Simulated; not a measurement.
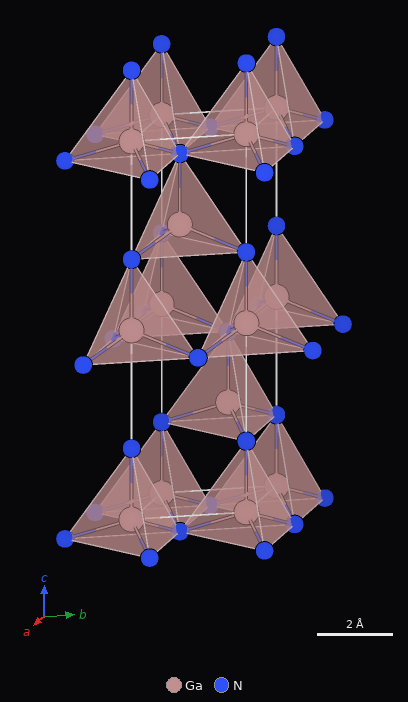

**Figure 1.** The structure (polyhedral view of the cell of the calculation, seen slightly off an axis; polyhedra are completed across the faces of the cell).

## Band-structure calculation of GaN

GaN (P6₃mc, 8 atoms in the cell), computed with DFT, PBE, plane waves, PAW, no spin polarisation.

The structure was built on a prototype by a generator. The geometry comes from this level: r2SCAN.

### The input
```yaml
crystal:
  lattice:
    - [3.1816940577, 0.0, 0.0]
    - [-1.5908470288, 2.7554278811, 0.0]
    - [0.0, 0.0, 10.3772901642]
  atoms:
    - { symbol: Ga, position: [0.0, 0.0, -0.0003613162] }
    - { symbol: Ga, position: [0.3333333333, 0.6666666667, 0.2499322511] }
    - { symbol: Ga, position: [0.0, 0.0, 0.4996386838] }
    - { symbol: Ga, position: [0.6666666667, 0.3333333333, 0.7499322511] }
    - { symbol: "N", position: [0.0, 0.0, 0.1876438573] }
    - { symbol: "N", position: [0.3333333333, 0.6666666667, 0.4377852078] }
    - { symbol: "N", position: [0.0, 0.0, 0.6876438573] }
    - { symbol: "N", position: [0.6666666667, 0.3333333333, 0.9377852078] }
kpoints:
  mp_grid: { grid: [12, 12, 4] }
  band_path:
    path:
      - [[0.0, 0.0, 0.0], [0.5, -2.18579419429e-17, 1.41114136234e-18], [0.3333333333333, 0.3333333333333, 4.578966600014e-19], [0.0, 0.0, 0.0], [7.477877992486e-36, 5.88726448701e-36, 0.5], [0.5, -2.192514085138e-17, 0.5], [0.3333333333333, 0.3333333333333, 0.5], [7.477877992486e-36, 5.88726448701e-36, 0.5]]
      - [[0.5, -2.192514085138e-17, 0.5], [0.5, -2.18579419429e-17, 1.41114136234e-18]]
      - [[0.3333333333333, 0.3333333333333, 0.5], [0.3333333333333, 0.3333333333333, 4.578966600014e-19]]
    npoints: 10
hamiltonian:
  xc: pbe
scf:
  occupations: { method: fermi_dirac, width: 0.02 }
  n_extra_bands: 6
output:
  forces: true
  stress: true
  eigenvalues: true
```

Run on 8 threads of Intel Xeon (Sapphire Rapids), 64 GiB of memory available, shared host.

Launched with:
```bash
dft run input.yaml --threads 8 --pin off --max-ram 12902MiB --backend cpu --events-out ev --progress --plain --runs-dir out
```

### Output
```
scf.n_extra_bands = 6 over 36 filled bands (N_el = 72.0): the run solves 42 bands
Engine: dft, x86_64-unknown-linux-gnu
Pseudopotentials: kind: paw
Pseudopotential: Ga, paw, valence charge 13, recommended cutoff 420 eV (normal), Ga.paw
Pseudopotential: N, paw, valence charge 5, recommended cutoff 420 eV (normal), N.paw
Functional definition: PBE
  parameter kappa = 0.804
  parameter beta = 0.06672455060314922
  exchange = pbe_x(kappa = kappa, mu = beta*pi^2/3)
  correlation = pbe_c(beta = beta)
Crystal: 8 atoms, lattice volume = 90.977 Å³
Basis set: ecut = 420 eV, 1787 PW (Γ), exchange–correlation on 48×48×144 points (8 copies of the dense FFT grid, shifted against one another)
Bands: 42, of which v1, the nominal top of the filled ones, is band 36 counted from 1 (35 counted from 0)
Symmetry: 12 space group operations
Space group: P63mc (ITA 186), of the structure as read, at distance tolerance 4.5e-5 Å
k-points: 57 of 576 (time reversal used)
Non-local potential: Ga, projectors of the file, l = 0: 2, l = 1: 2, l = 2: 3, l = 3: 1
Non-local potential: N, projectors of the file, l = 0: 2, l = 1: 2, l = 2: 1
PAW form: soft (Blöchl's): semilocal exchange-correlation on the pseudo side does not see the compensation charge
PAW one-centre angular grid: Ga, 590 points (default); XC on 64 Gauss nodes
PAW one-centre angular grid: N, 110 points (default); XC on 64 Gauss nodes
Initial density: superposition of atomic densities (neutral atoms: chi_scale 0, normalization atom), corrected by the library's trained network
Initial wavefunctions: pseudopotential atomic-orbital guess
Functional: x = pbe(κ = 0.804, μ = 0.2195149727645171), c = pbe(β = 0.06672455060314922)
SCF iter   1: F=—  HF=-16671.596384 eV  |F-HF|=—  |Δ(HF+E_count)|=         —  Δρ=9.29e-4  dr2=5.49e-4  ethr=1.77e-3  ⟨swp⟩=6.9  Hψ=8997  notcnv=0
preconditioner: auto → Resta (q_TF=auto, 2.624 Å⁻¹)  ε∞=5.2  [insulator: Δε(μ)=1.837 eV  Ē_g=16.026 eV  σ=0.020 eV  W_gap=1.00  n_scr=38 (ndim 8)  ℏωp=33.0 eV  f_vac=0.004  D(μ)=0.00/eV (n_scr^D=0)  ε∞_Penn≈5.2]
SCF iter   2: F=—  HF=-16671.596918 eV  |F-HF|=—  |Δ(HF+E_count)|=   5.34e-4  Δρ=4.53e-4  dr2=1.10e-4  ethr=7.63e-7  ⟨swp⟩=2.3  Hψ=5041  notcnv=0  defer=25
SCF iter   3: F=—  HF=-16671.597102 eV  |F-HF|=—  |Δ(HF+E_count)|=   1.84e-4  Δρ=2.34e-4  dr2=3.75e-5  ethr=1.53e-7  ⟨swp⟩=2.0  Hψ=3792  notcnv=0  defer=25
SCF iter   4: F=—  HF=-16671.597159 eV  |F-HF|=—  |Δ(HF+E_count)|=   5.71e-5  Δρ=5.96e-5  dr2=4.78e-6  ethr=5.21e-8  ⟨swp⟩=2.0  Hψ=4249  notcnv=0  defer=25
SCF iter   5: F=—  HF=-16671.597160 eV  |F-HF|=—  |Δ(HF+E_count)|=   1.33e-6  Δρ=3.45e-5  dr2=8.49e-7  ethr=6.64e-9  ⟨swp⟩=2.0  Hψ=4326  notcnv=0  defer=25
SCF iter   6: F=—  HF=-16671.597161 eV  |F-HF|=—  |Δ(HF+E_count)|=   4.55e-7  Δρ=1.08e-5  dr2=1.28e-7  ethr=1.18e-9  ⟨swp⟩=2.0  Hψ=4091  notcnv=0  defer=25
SCF iter   7: F=-16671.597161 eV  HF=-16671.597161 eV  |F-HF|=4.56e-9  |Δ(HF+E_count)|=   9.43e-8  Δρ=4.12e-6  dr2=1.18e-8  ethr=1.39e-10  ⟨swp⟩=7.8  Hψ=9105  notcnv=0
SCF 1 converged in 7 iterations: F = -16671.597161 eV  dr2 = 1.18e-8
  greatest PAW one-centre occupation: 0.995 electrons in one spin orbital (limit 2), on the Ga atom at site 1 (counted from 0), in its partial waves of l = 2
```

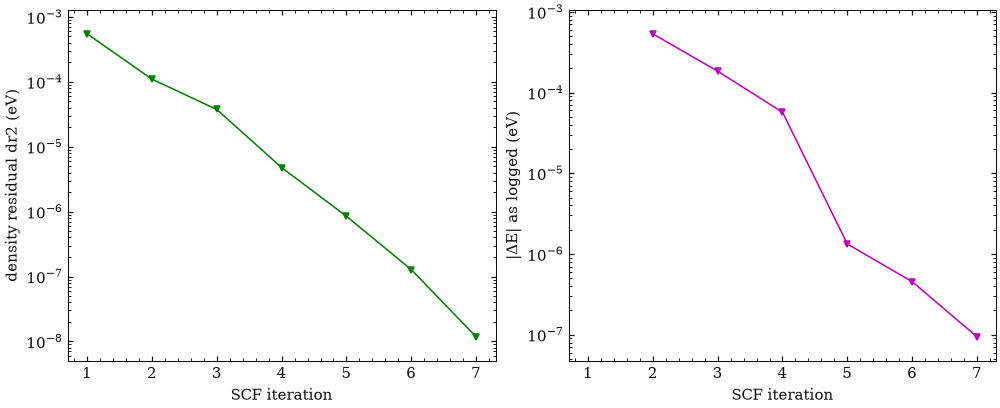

**Figure 2.** Convergence of the self-consistent field: density residual dr2 and size of the energy change against the SCF iteration. The residual falls at every step.

```
NSCF: frozen V_eff on 93 k-points
SCF converged after 7 iterations
Free energy (F): -16671.597161 eV
Harris-Foulkes:  -16671.597161 eV  (|F-HF|=4.56e-9)
Internal energy: -16671.597161 eV  (E = F + TS)
E sigma→0 (E₀):  -16671.597161 eV
Fermi energy:    10.685820 eV
--- Per-component energies (eV) ---
  E_band       = -16.259938
  E_kinetic    = 989.699559
  E_local      = -7787.299689  (includes V_loc(G=0)·N_el)
  E_nonlocal   = 1897.522342
  E_hartree    = 3585.049743
  E_xc         = -515.636204
  E_vxc        = -537.144015  (∫ρ·V_xc dr)
  E_paw        = -8481.258233  (= ΣΔE_a)
  E_vpaw       = -1749.141767  (= ΣTr[D̂ρ^β])
  E_aug_tail   = 0.000345  (compensation charges beyond the density's cutoff)
  E_ewald      = -6359.675023
  E_smearing   = -0.000000  (= −TS)
  E_closure    = -0.000000  (closes the sum)
  Σ components = -16671.597161   (vs F -16671.597161, Δ=0.00e0)
--- Forces (eV/Å), atoms counted from 1 ---
  atom   1  Ga    -0.00000000    -0.00000000     0.00585304
  atom   2  Ga    -0.00000000    -0.00000000    -0.00068952
  atom   3  Ga     0.00000000     0.00000000     0.00585304
  atom   4  Ga     0.00000000     0.00000000    -0.00068952
  atom   5  N      0.00000000     0.00000000    -0.00450535
  atom   6  N     -0.00000000     0.00000000    -0.00066195
  atom   7  N     -0.00000000     0.00000000    -0.00450535
  atom   8  N      0.00000000    -0.00000000    -0.00066195
  max |Σ_I F_I| component: 7.55e-6 eV/Å
--- Stress (GPa, compression-positive) ---
        6.191455       0.000000       0.000000
        0.000000       6.191455       0.000000
        0.000000       0.000000       6.241295
  P = ⅓ Tr σ = 6.2081 GPa (62.081 kbar)
--- Band table (eV; the first three rows and the last of 57) ---
  k-point 0: bands = ["-6.2462", "-5.6998", "-5.6874", "-5.3363", "-3.7380", "-3.7312", "-3.7312", "-3.7073", "-3.7073", "-3.6688", "-3.6688", "-3.6567", "-3.6567", "-3.4390", "-3.4390", "-3.4335", "-3.4335", "-3.3873", "-3.3873", "-3.3824", "-3.3695", "-3.3677", "-3.3677", "-2.1361", "2.6775", "5.8879", "5.9011", "8.7470", "8.7470", "9.2068", "9.2068", "9.2440", "9.2440", "9.7334", "9.7533", "9.7533", "11.5945", "13.7833", "14.1000", "14.2311", "18.2373", "18.5749"]
  k-point 1: bands = ["-6.2011", "-5.8913", "-5.5263", "-5.3544", "-3.7280", "-3.7280", "-3.7245", "-3.7112", "-3.7112", "-3.6668", "-3.6668", "-3.6584", "-3.6584", "-3.5715", "-3.4379", "-3.4379", "-3.4339", "-3.4339", "-3.3846", "-3.3846", "-3.3706", "-3.3706", "-3.0671", "-2.2986", "2.9678", "4.7450", "7.0776", "8.7820", "8.7820", "9.0365", "9.0365", "9.2221", "9.4213", "9.4213", "9.7111", "9.7111", "12.0230", "13.4282", "14.2098", "14.2417", "18.3134", "18.6495"]
  k-point 2: bands = ["-6.0743", "-6.0743", "-5.4140", "-5.4140", "-3.7200", "-3.7200", "-3.7200", "-3.7200", "-3.6766", "-3.6766", "-3.6625", "-3.6625", "-3.6625", "-3.6625", "-3.4356", "-3.4356", "-3.4356", "-3.4356", "-3.3777", "-3.3777", "-3.3777", "-3.3777", "-2.6714", "-2.6714", "3.7224", "3.7224", "8.2203", "8.2203", "8.8821", "8.8821", "8.8821", "8.8821", "9.5924", "9.5924", "9.5924", "9.5924", "12.7633", "12.7633", "14.2542", "14.2542", "18.4859", "18.4859"]
  k-point 56: bands = ["-5.2039", "-5.2039", "-5.1828", "-5.1828", "-3.6707", "-3.6707", "-3.5661", "-3.5661", "-3.5533", "-3.5533", "-3.5298", "-3.5298", "-3.4653", "-3.4653", "-3.4400", "-3.4400", "-3.4220", "-3.4220", "-3.3867", "-3.3867", "-1.6844", "-1.6844", "-1.6508", "-1.6508", "3.7241", "3.7241", "3.9332", "3.9332", "5.2370", "5.2370", "6.0244", "6.0244", "7.5496", "7.5496", "7.8163", "7.8163", "15.3004", "15.3004", "16.9612", "16.9612", "17.3178", "17.3178"]
```

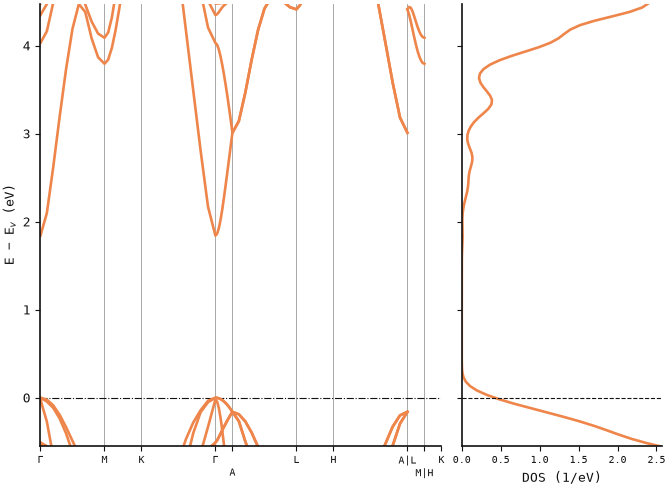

**Figure 3.** Band structure along Γ–M–K–Γ–A–L–H–A|L–M|H–K and density of states (the curve is built from the levels of the k mesh with Gaussians 0.3 eV wide, which also blur the band edges), with energies from the valence-band top. There is a gap of 1.84 eV on this path, direct, at Γ.

### Results in brief

- outcome: converged
- space group (tolerance 0.01 Å): P6₃mc (186)
- electrons treated: 72
- free energy: −16671.5972 eV
- Fermi energy: 10.686 eV
- gap on the k-point mesh: 1.84 eV
- pressure: 6.21 GPa
- largest force (length of the vector): 0.006 eV/Å
- wall time: 4.3 s (CPU time 25 s)
- peak memory: 0.73 GiB

### Notes

The cell is under a pressure of 6.2 GPa at this level, so it is not at its volume of zero pressure.
